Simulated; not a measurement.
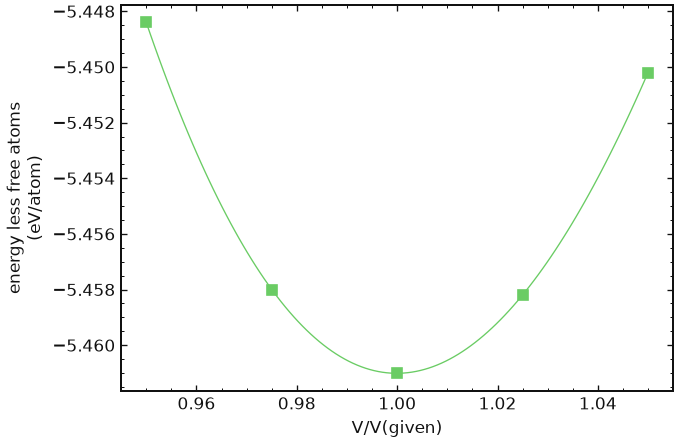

The picture above shows the energy less free atoms against V/V(given) for TiSi, space group F-43m (No. 216) (cell built by us, not taken from a database).

Structure:
```cif
data_structure
_symmetry_space_group_name_H-M 'P 1'
_symmetry_Int_Tables_number 1
_cell_length_a 4.0947
_cell_length_b 4.0947
_cell_length_c 4.0947
_cell_angle_alpha 60.000
_cell_angle_beta 60.000
_cell_angle_gamma 60.000
_cell_volume 48.55
loop_
_atom_site_label
_atom_site_type_symbol
_atom_site_fract_x
_atom_site_fract_y
_atom_site_fract_z
_atom_site_occupancy
Ti1 Ti 0.00000 0.00000 0.00000 1
Si1 Si 0.25000 0.25000 0.25000 1
```

Calculation: periodic Kohn-Sham DFT of a crystal at fixed atoms, scaled to the stated factor times the given cell; pressure positive in compression, energy less spherical unpolarised free atoms. Level: PBE.

| setting | value |
| --- | --- |
| method | all-electron LAPW |
| relativity | scalar |
| k mesh | 12×12×12 |
| occupations | Fermi–Dirac |
| smearing width | 0.05 eV |
| basis error target | 1 (meV/atom) |
| nucleus | Gaussian |

V(given) is 24.27 Å³/atom.

From this curve and the settings, what does the calculation give for the pressure at the same points?

The pressure falls from 3.446 GPa at V/V(given) 0.950 to −2.747 GPa at 1.050, and changes sign near 1.000.

```
V/V(given)  pressure (GPa)
     0.950           3.446
     0.975           1.633
     1.000           0.008
     1.025          -1.447
     1.050          -2.747
```

Keep in mind: small gap, it may come from the mesh.

Run times: 5 timed runs behind this (inputs of 2 atoms) needed 20 to 31 s of wall time each (median 20 s), on one thread of Arm Neoverse V1. Launch command: `dft run input.yaml --threads 1 --pin off --max-ram 2048MiB --backend cpu --events-out ev --progress --plain --runs-dir out`. The hosts were shared, and the program was a development build.
